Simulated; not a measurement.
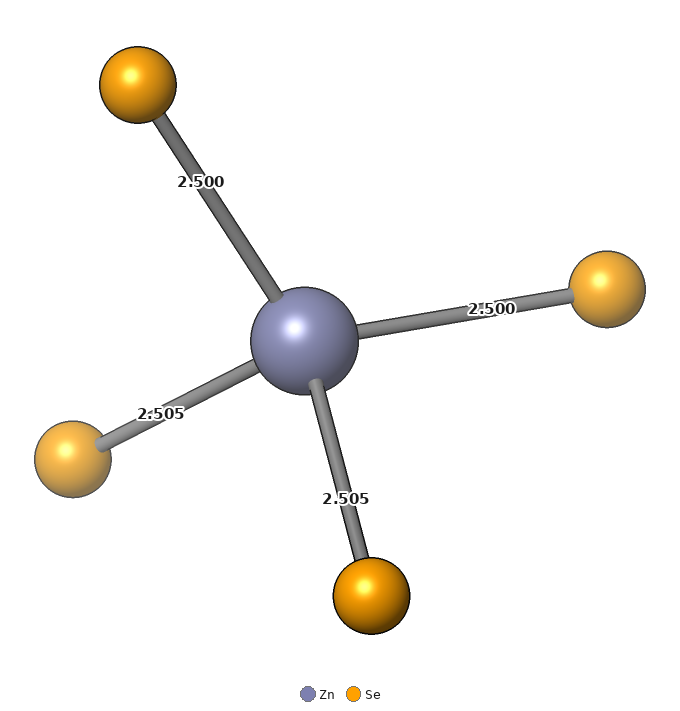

The surroundings of site Zn1 (at 0.613, 0.613, 0.000) in ZnSe (P3_121, No. 152), with bond lengths in Å.

Source of the atomic positions: the end point of a relaxation with DFT PBE, scalar-relativistic, plane waves, PAW; the starting structure was generated, so it need not be a known form of this composition.

```
CELL_PARAMETERS angstrom
6.39506 0.00000 0.00000
-3.19753 5.53828 0.00000
0.00000 0.00000 3.90126
ATOMIC_POSITIONS crystal
Zn 0.61345 0.61345 0.00000
Zn 0.38655 0.00000 0.33333
Zn 0.00000 0.38655 0.66667
Se 0.00000 0.63234 0.16667
Se 0.36766 0.36766 0.50000
Se 0.63234 0.00000 0.83333
```

Bond valence s = exp((R0 − d)/b), R0 fitted to published crystal structures with b = 0.37 Å; R0 in Å: Zn2+–Se 2.221.

> Calculate the bond-valence sum of Zn1 from the bonds drawn.

2 × 0.470 + 2 × 0.464 = 1.87 v.u., against a formal valence of 2: underbonded (bonds long for this ion) by 0.13.

> And over the whole structure?

| site | x, y, z | formal valence | bond-valence sum | difference |
| --- | --- | --- | --- | --- |
| Zn1 | 0.613, 0.613, 0.000 | +2 | 1.90 | -0.10 |
| Se1 | 0.000, 0.632, 0.167 | −2 | 1.90 | -0.10 |

These sums include all anions within 5 Å. The global instability index (root mean square of the differences over all atoms) is 0.10 v.u.: moderate strain, common in real structures. Cells relaxed with PBE tend to have slightly long bonds, which lowers the sums.

Cost: the PBE cell relaxation behind this (6 atoms in its input) took 2.1 min of wall time on one thread of Arm Neoverse V1, with a peak memory of 0.51 GiB. The command was `dft run input.yaml --threads 1 --pin off --max-ram 2560MiB --backend cpu --events-out ev --progress --plain --runs-dir out`. The host was shared, and the program was a development build.
